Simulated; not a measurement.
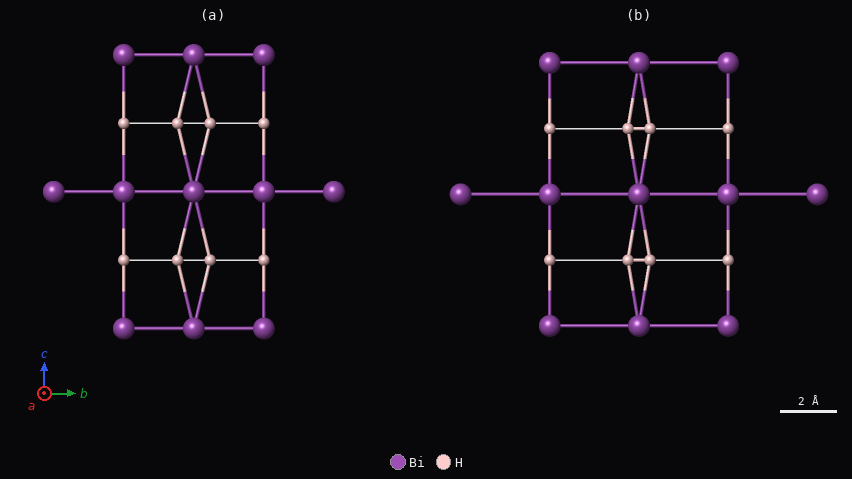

The structure of solid Bi$_{3}$H$_{5}$ (a generated structure, set up in P4/mmm) (coarse preliminary run) before (left) and after (right) a relaxation, at one scale.

The picture is a ball-and-stick view of the cell of the calculation, seen along the a axis.

The calculation used an electronic-structure code, DFT PBE, scalar-relativistic, plane waves, PAW. (plane-wave cutoff 420 eV; k-point mesh 4 × 4 × 4; occupations gaussian; smearing width 0.1 eV; no spin polarisation; cell and atoms relaxed; force threshold 0.04 eV/Å; at most 70 steps)

Question: What changed between the two?

Answer: The largest moves relative to the cell, 0.35 Å, are those of H atoms. Bi stays in place. The volume changes by +56.0 %, with a = b 5.059 → 6.442 Å (+27.3 %), c 4.939 → 4.751 Å (−3.8 %). Near-neighbour distances that change, for instance: Bi–Bi 2.529 → 3.221 Å, H–H 1.177 → 0.797 Å, Bi–H 2.539 → 2.409 Å, Bi–H 2.470 → 2.375 Å. The space group stays P4/mmm (No. 123). Over 10 accepted moves (12 points after the start) the energy falls by 885 meV per atom. Largest force component: 2.6 eV/Å at the start, 0.033 eV/Å at the end. Pressure: 26.76 GPa at the start and 0.02 GPa at the end. The SCF was repeated twice at an unchanged geometry on a basis and grid sized afresh for the cell, which shifted the energy by 25.0 meV per atom at most.

Limits of the set-up: without a dispersion correction the spacing of layers or molecules that only dispersion holds together is unreliable.

Time and hardware: the PBE cell relaxation behind this (8 atoms in its input) needed 63 s of wall time on one thread of Intel Xeon at 2.6 GHz (Ice Lake), with a peak memory of 0.51 GiB. The command was `dft run input.yaml --threads 1 --pin off --max-ram 2560MiB --backend cpu --events-out ev --progress --plain --runs-dir out`. The host was shared, and the program was a development build.
